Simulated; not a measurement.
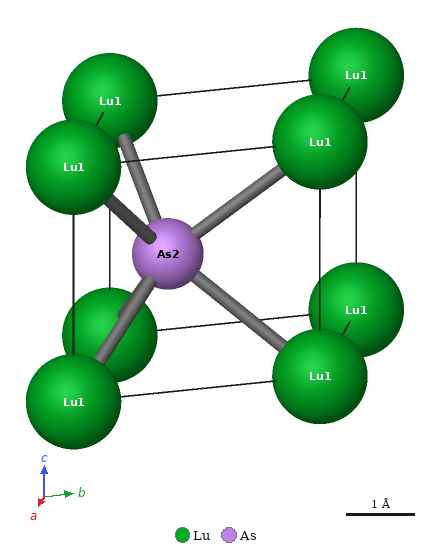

This is solid LuAs (built on the WC type). The picture is a ball-and-stick view of the cell of the calculation, seen from a free direction.

Computed with DFT PBE, scalar-relativistic, plane waves, PAW. Settings: plane-wave cutoff 420 eV; k-point mesh 10 × 10 × 10; occupations gaussian; smearing width 0.05 eV; no spin polarisation.

Change: The cell is strained by +0.5 % along [1 0 −1], −0.5 % along [1 0 1], none along the third axis (volume 0.0 %), the atoms keeping their fractional coordinates. No relaxation follows.

What does the calculation give for the changed structure?

The energy changes by less than 1 meV per atom. Pressure: 0.0 GPa before, 0.0 GPa after. The principal stresses (compression positive) are 0.2 GPa along [1 0 1], −0.2 GPa along [1 0 −1], none along the third axis. The forces stay under 0.01 eV/Å. Among the bonded contacts that change: As–Lu 2.894 → 2.882 to 2.906 Å. The space group (tolerance 0.01 Å) goes from P-6m2 (No. 187) to C2 (No. 5).

Wall time of the runs with 2 atoms in the input: PBE single point, 17 s; PBE cell relaxation, 36 s. They ran on 2 threads of Arm Neoverse V2. This isn't a like-for-like benchmark. The hosts were shared, and the program was a development build.
